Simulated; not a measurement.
# Run report: MgSe, band-structure calculation (part 2 of 2)

Continued. System: MgSe (4 atoms in the cell). Method: DFT, HSE06, plane waves, PAW, no spin polarisation; cutoff 420 eV, 6×6×4 k-mesh, fixed occupations. The structure was built on a prototype by a generator. The geometry comes from this level: r2SCAN (a point of a series of strains). It belongs to a series of runs on one base structure; here: uniaxial_z strain -5.0%.

Geometry of the input (Å; fractional positions):
```
4.2228  0.0000  0.0000
-2.1114  3.6571  0.0000
0.0000  0.0000  6.4716
Mg 0.3333  0.6667  -0.0084
Mg 0.6667  0.3333  0.4916
Se 0.3333  0.6667  0.3834
Se 0.6667  0.3333  0.8834
```

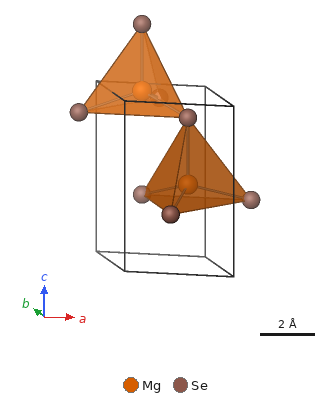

Fig. 1: The input geometry (polyhedral view of the cell of the calculation, seen slightly off an axis; polyhedra are completed across the faces of the cell).

## Output, continued
```
--- Forces (eV/Å), atoms counted from 1 ---
  atom   1  Mg     0.00000000     0.00000000    -0.00569797
  atom   2  Mg     0.00000000    -0.00000000    -0.00569797
  atom   3  Se     0.00000000     0.00000000     0.00571043
  atom   4  Se     0.00000000    -0.00000000     0.00571043
  max |Σ_I F_I| component: 2.49e-5 eV/Å
--- Stress (GPa, compression-positive) ---
        2.262962       0.000000      -0.000000
        0.000000       2.262962       0.000000
       -0.000000      -0.000000       3.752193
  P = ⅓ Tr σ = 2.7594 GPa (27.594 kbar)
--- Band table (eV; the first three rows and the last of 21) ---
  k-point 0: bands = ["-75.1884", "-75.1883", "-45.0673", "-45.0673", "-45.0673", "-45.0673", "-45.0591", "-45.0586", "-45.0569", "-45.0569", "-45.0567", "-45.0567", "-40.0882", "-40.0850", "-40.0801", "-40.0801", "-40.0794", "-40.0794", "-8.8648", "-8.0250", "0.4332", "3.2913", "3.2913", "3.9105", "3.9105", "4.3173", "7.9575", "8.8624", "11.8261", "11.8261", "13.0641"]
  k-point 1: bands = ["-75.1884", "-75.1883", "-45.0673", "-45.0673", "-45.0673", "-45.0673", "-45.0591", "-45.0587", "-45.0569", "-45.0569", "-45.0567", "-45.0567", "-40.0877", "-40.0854", "-40.0800", "-40.0800", "-40.0795", "-40.0795", "-8.7577", "-8.1674", "0.8584", "3.3751", "3.3751", "3.4347", "3.8124", "3.8124", "8.7452", "9.0718", "11.7815", "11.7815", "12.6050"]
  k-point 2: bands = ["-75.1884", "-75.1884", "-45.0673", "-45.0673", "-45.0673", "-45.0673", "-45.0589", "-45.0589", "-45.0568", "-45.0568", "-45.0568", "-45.0568", "-40.0866", "-40.0866", "-40.0797", "-40.0797", "-40.0797", "-40.0797", "-8.4798", "-8.4798", "1.9837", "1.9837", "3.5866", "3.5866", "3.5866", "3.5866", "9.3918", "9.3918", "12.0034", "12.0034", "12.0034"]
  k-point 20: bands = ["-75.1883", "-75.1883", "-45.0671", "-45.0671", "-45.0669", "-45.0669", "-45.0589", "-45.0589", "-45.0568", "-45.0568", "-45.0568", "-45.0568", "-40.0867", "-40.0867", "-40.0812", "-40.0812", "-40.0809", "-40.0809", "-7.9801", "-7.9801", "0.7504", "0.7504", "1.8064", "1.8064", "3.6199", "3.6199", "10.3621", "10.3621", "11.2925", "11.2925", "13.2033"]
```

## File bands.tsv
```
# k_distance	band_0	band_1	band_2	band_3	band_4	band_5	band_6	band_7	band_8	band_9	band_10	band_11	band_12	band_13	band_14	band_15	band_16	band_17	band_18	band_19	band_20	band_21	band_22	band_23	band_24	band_25	band_26	band_27	band_28	band_29	band_30
# fermi_ev = 4.317338
# lock_threshold_ev = 1e-6
# [0, 0, 0] at k_distance = 0.000000
# [0.5, 0, 0] at k_distance = 0.859049
# [0.3333333333, 0.3333333333, 0] at k_distance = 1.355021
# [0, 0, 0.5] at k_distance = 2.459382
# [0.5, 0, 0.5] at k_distance = 3.318431
# [0.3333333333, 0.3333333333, 0.5] at k_distance = 3.814404
# levels_relative_to = fermi_ev
# free_energy_ev = -14794.734850
# largest_residual_norms_ev = 4.841e-5 4.835e-5 7.834e-5 1.044e-4 9.219e-5 9.238e-5 8.141e-5 8.136e-5 8.746e-5 9.153e-5 9.168e-5 7.622e-5 1.384e-4 1.384e-4 1.523e-4 9.758e-5 1.131e-4 1.396e-4 1.922e-4 2.112e-4 6.579e-4 4.943e-4 5.424e-4 5.372e-4 5.420e-4 7.602e-4 7.533e-4 7.616e-4 9.090e-4 1.029e-3 7.731e-4
0.000000	-79.505774	-79.505645	-49.384636	-49.384636	-49.384623	-49.384623	-49.376457	-49.375984	-49.374238	-49.374238	-49.374062	-49.374062	-44.405564	-44.402305	-44.397440	-44.397440	-44.396724	-44.396724	-13.182100	-12.342317	-3.884116	-1.026049	-1.026049	-0.406845	-0.406845	0.000000	3.640146	4.545049	7.508733	7.508733	8.746732
0.859049	-79.505694	-79.505649	-49.384449	-49.384443	-49.384287	-49.384286	-49.376325	-49.376169	-49.374259	-49.374150	-49.374089	-49.374068	-44.404423	-44.403353	-44.399150	-44.398706	-44.398171	-44.397271	-12.501621	-12.218154	-3.687664	-3.009873	-2.425777	-1.812623	-1.267870	-0.752684	4.706597	5.579514	6.218719	7.689186	9.188568
1.355021	-79.505667	-79.505667	-49.384400	-49.384387	-49.384274	-49.384274	-49.376249	-49.376249	-49.374267	-49.374110	-49.374110	-49.374074	-44.403881	-44.403881	-44.398764	-44.398691	-44.398691	-44.397765	-12.306127	-12.306127	-3.103836	-2.914644	-2.914644	-1.794148	-1.794148	-1.709450	5.133837	7.506716	7.831180	7.831180	8.767618
2.459382	-79.505710	-79.505710	-49.384626	-49.384626	-49.384626	-49.384626	-49.376227	-49.376227	-49.374151	-49.374151	-49.374151	-49.374151	-44.403913	-44.403913	-44.397080	-44.397080	-44.397080	-44.397080	-12.797159	-12.797159	-2.333596	-2.333596	-0.730743	-0.730743	-0.730743	-0.730743	5.074426	5.074426	7.686019	7.686019	7.686019
3.318431	-79.505672	-79.505672	-49.384448	-49.384448	-49.384287	-49.384287	-49.376251	-49.376251	-49.374167	-49.374167	-49.374113	-49.374113	-44.404007	-44.404007	-44.398787	-44.398787	-44.397720	-44.397720	-12.355913	-12.355913	-3.855295	-3.855295	-1.340819	-1.340819	-1.037866	-1.037866	4.878898	4.878898	6.520750	6.520750	9.727940
3.814404	-79.505668	-79.505668	-49.384394	-49.384394	-49.384275	-49.384275	-49.376252	-49.376252	-49.374168	-49.374168	-49.374106	-49.374106	-44.404010	-44.404010	-44.398539	-44.398539	-44.398264	-44.398264	-12.297403	-12.297403	-3.566894	-3.566894	-2.510964	-2.510964	-0.697417	-0.697417	6.044735	6.044735	6.975204	6.975204	8.885932
```

## File rho_z.tsv
```
# z_ang	rho[e/angstrom^3]
# format = dft-planar-average/11
# lattice	4.222806681	0.000000000	0.000000000
# lattice	-2.111403340	3.657057861	0.000000000
# lattice	0.000000000	0.000000000	6.471554039
# sites	4
# site	12	0.000000000	2.438038574	-0.054489065
# site	12	2.111403340	1.219019287	3.181287955
# site	34	0.000000000	2.438038574	2.481321829
# site	34	2.111403340	1.219019287	5.717098849
0.000000	1.002394e0
0.143812	7.536469e-1
0.287625	4.339643e-1
0.431437	2.035866e-1
0.575249	1.004508e-1
0.719062	6.851665e-2
0.862874	6.036612e-2
1.006686	6.161718e-2
1.150498	7.001564e-2
1.294311	8.482347e-2
1.438123	1.072142e-1
1.581935	1.375210e-1
1.725748	1.793083e-1
1.869560	2.521790e-1
2.013372	3.987774e-1
2.157185	6.721428e-1
2.300997	1.044785e0
2.444809	1.306095e0
2.588622	1.256956e0
2.732434	1.034033e0
2.876246	9.362964e-1
3.020059	1.010507e0
3.163871	1.052713e0
3.307683	8.982700e-1
3.451495	5.908549e-1
3.595308	3.017881e-1
3.739120	1.388249e-1
3.882932	7.948973e-2
4.026745	6.290061e-2
4.170557	6.002961e-2
4.314369	6.499782e-2
4.458182	7.658319e-2
4.601994	9.499213e-2
4.745806	1.213917e-1
4.889619	1.562464e-1
5.033431	2.097720e-1
5.177243	3.126840e-1
5.321056	5.176354e-1
5.464868	8.550897e-1
5.608680	1.207035e0
5.752492	1.320852e0
5.896305	1.146431e0
6.040117	9.581044e-1
6.183929	9.619971e-1
6.327742	1.050046e0
```

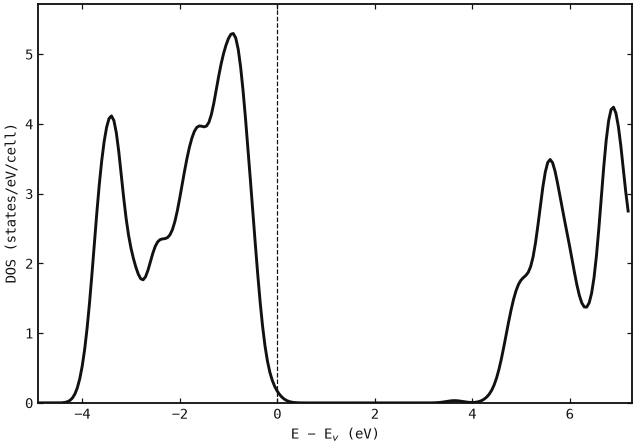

Fig. 2: Density of states (the curve is built from the levels of the k mesh with Gaussians 0.4 eV wide, which also blur the band edges), with energies from the valence-band top. There is a gap of 3.64 eV on the k-point mesh. Small ripples come from the finite k-point mesh.

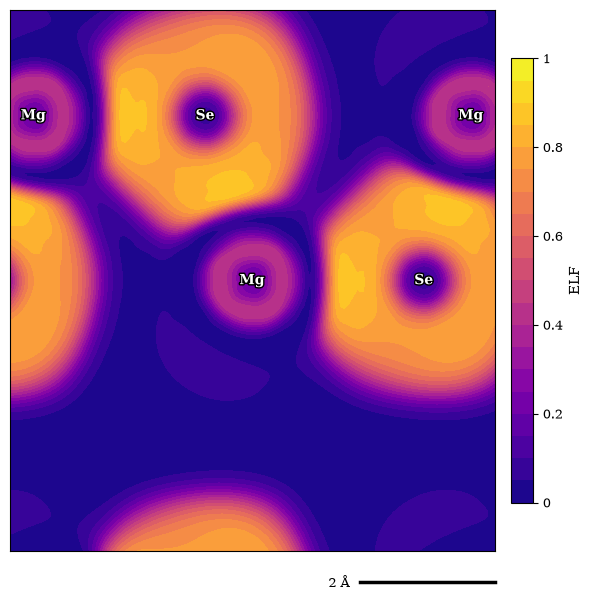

Fig. 3: Electron localisation function on the (110) plane of the conventional cell. The section cuts through Mg and Se sites. Mg–Se (2.54 Å): the ELF is about 0.85 at the midpoint. The plotted fields are those of the smooth pseudo-waves, so they aren't physical inside the PAW spheres.

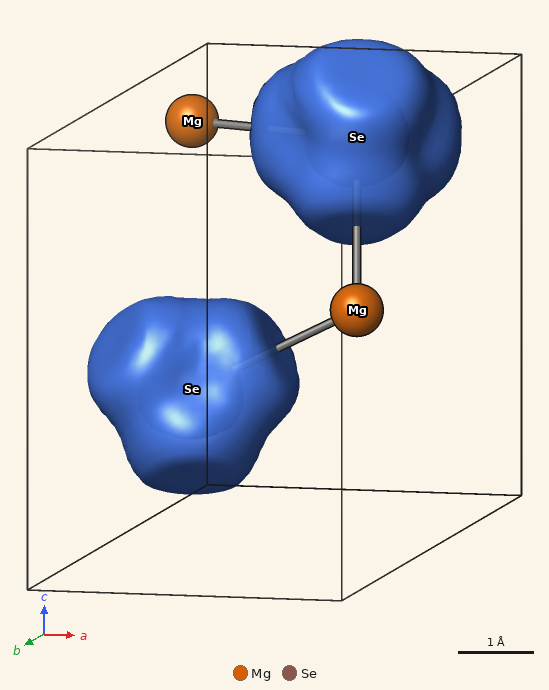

Fig. 4: Isosurface of the electron localisation function at 0.75 (blue), seen at an oblique angle. Only the valence region is drawn (cores and ρ < 0.01 e/Å³ removed). Sticks mark near contacts. The outline is the cell set on symmetry axes. Profiles from the grid: Mg–Se (2.54 Å): the ELF is about 0.85 at the midpoint.

Cost: the HSE06 single point behind this (4 atoms in its input) took 2.2 min of wall time on 4 threads of Intel Xeon at 2.7 GHz, with a peak memory of 2.5 GiB. The command was `dft run input.yaml --threads 4 --pin off --max-ram 4608MiB --backend cpu --events-out ev --progress --plain --runs-dir out`. The host was shared, so the time is rough. The program was a development build.
